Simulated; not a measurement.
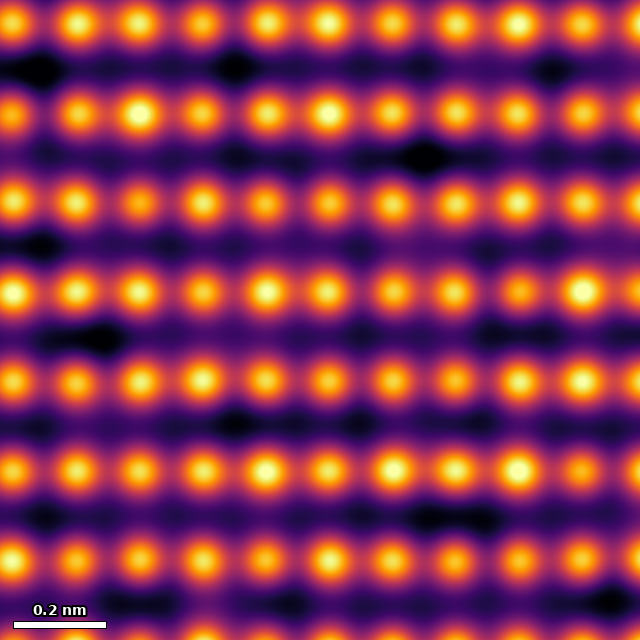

HAADF-like image of Ni (Im-3m, No. 229) along [110]. The image is simulated as a sum over atoms of Z^1.7, blurred by a 0.98 Å probe (no channelling). The probe carries 15 % of its weight in a tail 2.5 times as wide. The speckle of an amorphous layer was added. Model: the input geometry of a calculation; the starting structure was generated, so it need not be a known form of this composition.

### What can be read from this image?

The columns repeat on a rectangular net of 1.38 × 1.96 Å (plane group p2mm). All columns are alike (Ni). The shortest distance between visible columns is 1.38 Å in projection. Along the beam the structure repeats every 3.91 Å (by the cell; the image doesn't show it).

Run time: the calculation behind this took 54 s (wall time) on one thread of Intel Xeon Platinum 8259CL (Skylake/Cascade Lake). The host was shared with other jobs. The program was a development build.
